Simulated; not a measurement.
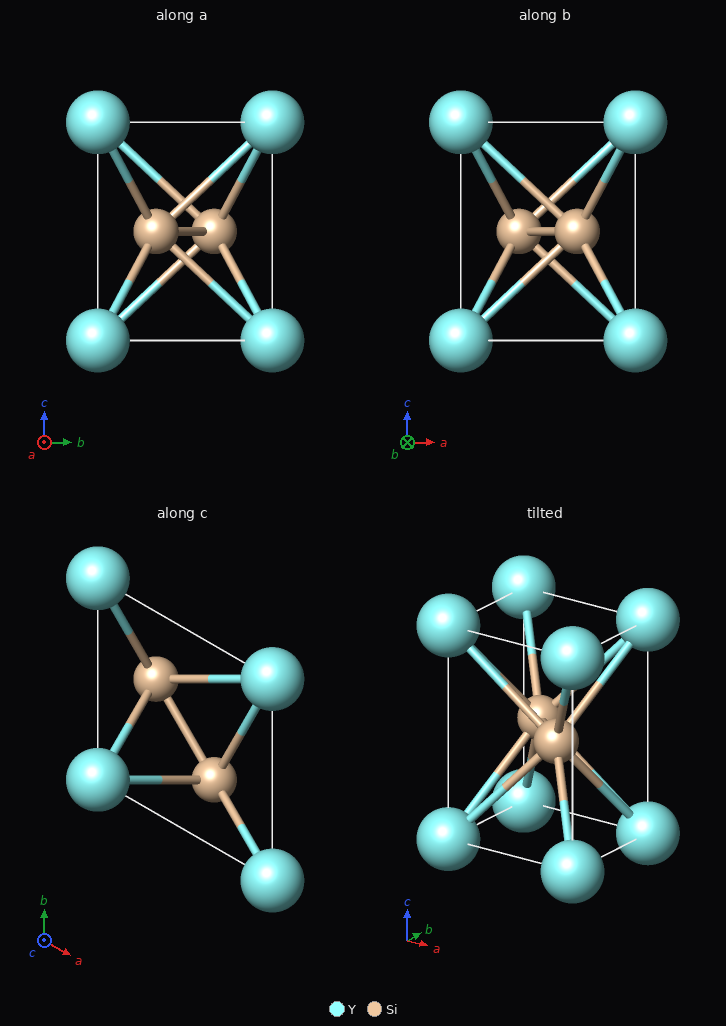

Shown here is a ball-and-stick view of the crystal, taken along the a axis, along the b axis, along the c axis and slightly off an axis. The conventional unit cell is outlined; an atom on or near a face, edge or corner is repeated at each equivalent position.

Lattice parameters: a = 3.8278 Å, b = 3.8278 Å, c = 4.1446 Å, α = 90.000°, β = 90.000°, γ = 120.000°.

**Express the structure as a CIF in P1 with every atom of the cell.**

```cif
data_structure
_symmetry_space_group_name_H-M 'P 1'
_symmetry_Int_Tables_number 1
_cell_length_a 3.8278
_cell_length_b 3.8278
_cell_length_c 4.1446
_cell_angle_alpha 90.000
_cell_angle_beta 90.000
_cell_angle_gamma 120.000
_cell_volume 52.59
loop_
_atom_site_label
_atom_site_type_symbol
_atom_site_fract_x
_atom_site_fract_y
_atom_site_fract_z
_atom_site_occupancy
Y1 Y 0.0000 0.0000 0.0000 1
Si1 Si 0.3333 0.6667 0.5000 1
Si2 Si 0.6667 0.3333 0.5000 1
```

The structure was taken from a structure type known for this compound. Earlier steps of the study may have refined or changed the cell and positions. A calculation with the program used it as input.

At this level of theory the cell isn't at rest (compressed, at 12 GPa), so its distances can differ from those at equilibrium, the more so the softer the solid.

Run time: the r2SCAN single point behind this (3 atoms in its input) took 38 s (wall time) on 4 threads of Intel Xeon 6975P-C (Granite Rapids), with a peak memory of 1 GiB. The command was `dft run input.yaml --threads 4 --pin off --max-ram 9216MiB --backend cpu --events-out ev --progress --plain --runs-dir out`. The host was shared, and the program was a development build.
